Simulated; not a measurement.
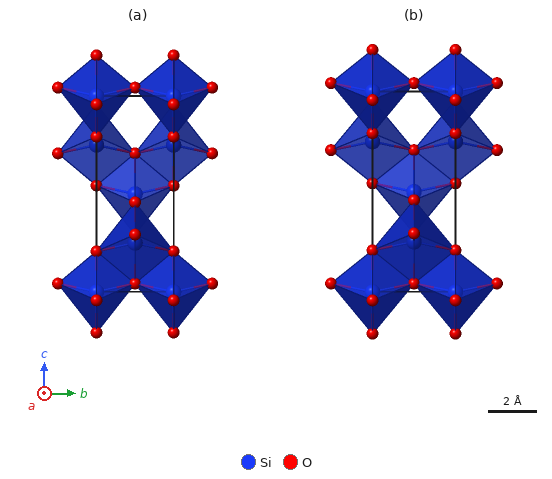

The structure of crystalline SiO$_{2}$ (built on the anatase host type) before (left) and after (right) a relaxation, at one scale.

The picture is a polyhedral view of the conventional cell (2 times the calculation's cell), seen along the a axis. Lengths and directions refer to the drawn axes.

All numbers below come from DFT, PBE, plane waves, PAW. Settings: plane-wave cutoff 420 eV; k-point mesh 10 × 10 × 10; occupations fermi dirac; smearing width 0.02 eV; no spin polarisation; cell and atoms relaxed; force threshold 0.005 eV/Å.

Describe what moved and what it gained.

Answer. The largest moves relative to the cell, 0.006 Å, are those of O atoms. Si stays in place. The drawn cell changes as follows: a = b 3.277 → 3.527 Å (+7.6 %), c 8.330 → 8.519 Å (+2.3 %); the volume changes by +18.5 %. Some distances before and after: O–Si 1.677 → 1.800 Å, O–Si 1.726 → 1.771 Å. The space group stays I4_1/amd (No. 141). Over 8 accepted moves (11 points after the start) the energy falls by 250 meV per atom. The largest force component goes from 1 to under 0.0001 eV/Å. The pressure goes from 64.13 to 0.00 GPa. At 3 points the geometry stayed and the basis and grid were re-selected for the new cell (energy shift of 19.8 meV per atom at most each time).

Timing: the PBE relaxation behind this (6 atoms in its input) took 28 s (wall time) on 2 threads of AMD EPYC 7R13 (Zen 3), with a peak memory of 0.56 GiB. The command was `dft run input.yaml --threads 2 --pin off --max-ram 29491MiB --backend cpu --events-out ev --progress --plain --runs-dir out`. The machine was shared, so the time is rough. The program was a development build.
